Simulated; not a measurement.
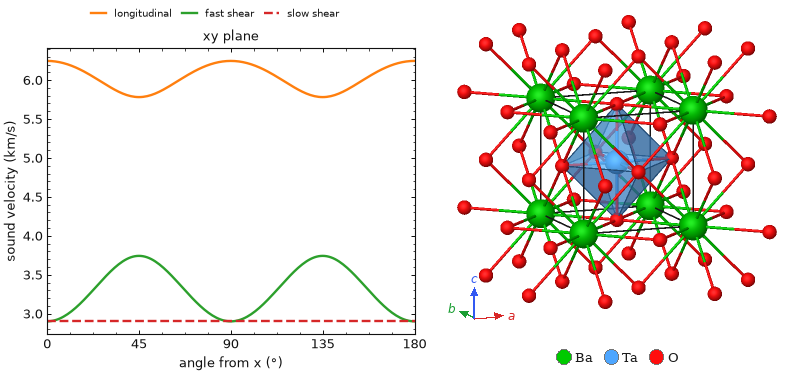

The picture above shows the sound velocities against the direction of travel in the xy plane, from the elastic constants and the density for BaTaO₃, space group Pm-3m (No. 221) (cell built by us, not taken from a database). The cell is drawn beside the plot.

Starting cell:
```xyz
5
Lattice="4.1185 0.0000 0.0000 0.0000 4.1185 0.0000 0.0000 0.0000 4.1185" Properties=species:S:1:pos:R:3 pbc="T T T"
Ba    0.0000    0.0000    0.0000
Ta    2.0593    2.0593    2.0593
O     2.0593    0.0000    2.0593
O     2.0593    2.0593    0.0000
O     0.0000    2.0593    2.0593
```

Computed with an electronic-structure code: elastic stress-strain coefficients at zero temperature from small strains of the given cell, Voigt order xx yy zz yz xz xy, Cartesian axes of the cell vectors; plane waves with PAW datasets, Γ-centred k mesh. Level: PBE, no spin polarisation.

- wave cutoff: 420 eV
- k mesh: 10×10×10
- occupations: Fermi–Dirac
- smearing width: 0.15 eV
- ions: relaxed
- strain amplitude: 0.005

How fast does sound travel along the Cartesian axes?

Along x the longitudinal wave runs at 6.25 km/s and the transverse ones at 2.90 and 2.90 km/s, the same along y and z; along x + y they run at 5.78, 3.74 and 2.90 km/s (density 8.71 g/cm³).

Keep in mind: metal sensitive to the k mesh; no spin polarisation, a magnetic state may lie lower.

The PBE elastic-constant run behind this (5 atoms in its input) took 44 s of wall time on one thread of Intel Xeon 6975P-C (Granite Rapids), with a peak memory of 0.65 GiB. Command: `dft run input.yaml --threads 1 --pin off --max-ram 2560MiB --backend cpu --events-out ev --progress --plain --runs-dir out`. The host was shared, and the program was a development build.
